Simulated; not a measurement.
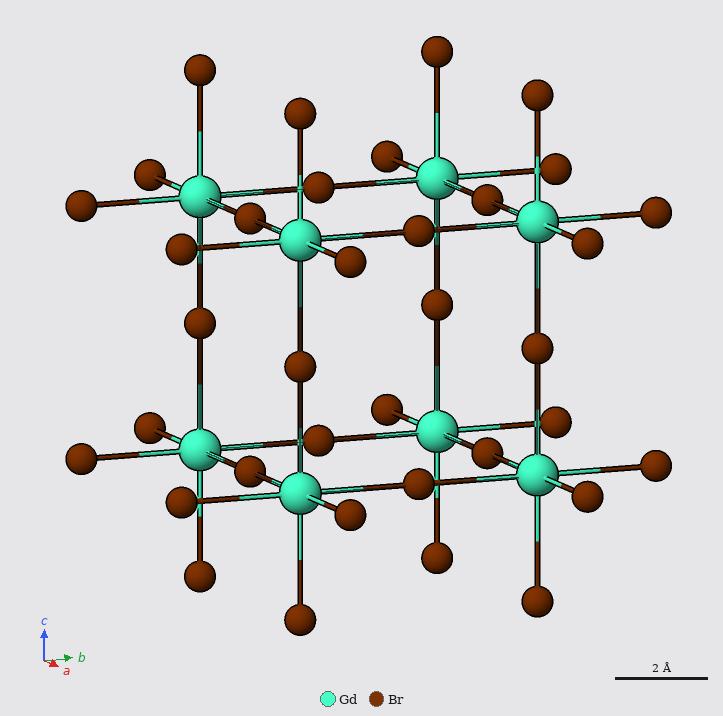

Drawn in the ball-and-stick manner and seen slightly off an axis. The lines enclose the conventional unit cell; boundary atoms appear with their images. The bonded neighbours beyond the faces are included.

GdBr$_{3}$, ReO₃ type, space group Pm-3m (No. 221), a = 5.653 Å, b = 5.653 Å, c = 5.653 Å, α = 90.00°, β = 90.00°, γ = 90.00°. The structure comes from a structure type filled with these elements by a generator (whether the compound takes this form wasn't checked). Earlier steps of the study, as a rule a relaxation of our own, may have changed the cell and positions, so they can lie some per cent off the listed ones. An electronic-structure calculation with the program was run on it.

This one geometry was computed with an electronic-structure code (DFT, plane waves, PAW) at five levels of theory: LDA, PBE, r2SCAN, PBEsol and PBE with spin-orbit coupling.

**Which level gives the highest pressure at this volume, and what does that say about its equilibrium volume?**

Highest: PBE (0.0 GPa), r2SCAN (-0.4 GPa) and PBE with spin-orbit coupling (0.0 GPa), which points to the largest equilibrium volume. Lowest, with the smallest volume: LDA (-2.3 GPa). Levels within 0.5 GPa of each other can't be told apart.

**How does the band gap change with the level of theory?**

PBE with spin-orbit coupling: a gap of 1.37 eV on the k-mesh; LDA: a gap of 1.54 eV on the k-mesh; PBEsol: a gap of 1.67 eV on the k-mesh; PBE: a gap of 1.69 eV on the k-mesh; r2SCAN: a gap of 2.89 eV on the k-mesh.

**Collect the results in a table.**

| level | cutoff (eV) | k-mesh of the run's cell | gap (eV) | pressure (GPa) | absolute moment (μB/atom) |
| --- | --- | --- | --- | --- | --- |
| LDA | 420 | 6×6×6 | 1.54 | -2.3 | 1.75 |
| PBE | 420 | 6×6×6 | 1.69 | 0.0 | 1.75 |
| r2SCAN | 500 | 6×6×6 | 2.89 | -0.4 | 1.77 |
| PBEsol | 420 | 6×6×6 | 1.67 | -1.3 | 1.75 |
| PBE with spin-orbit coupling | 420 | 6×6×6 | 1.37 | 0.0 | 1.74 |

Gaps are taken on the k-mesh, the band path or extra points of each run.

Wall-clock times with 4 atoms in the input: PBEsol single point, 5.8 s; PBE single point, 7.7 s; LDA single point, 7.7 s; r2SCAN single point, 25 s; PBE single point with spin-orbit coupling, 3.2 min. They ran on 2 threads of Arm Neoverse V2. Launch command: `dft run input.yaml --threads 2 --pin off --max-ram 2662MiB --backend cpu --events-out ev --progress --plain --runs-dir out`. This isn't a like-for-like benchmark. The hosts were shared, so the times are rough. The program was a development build.
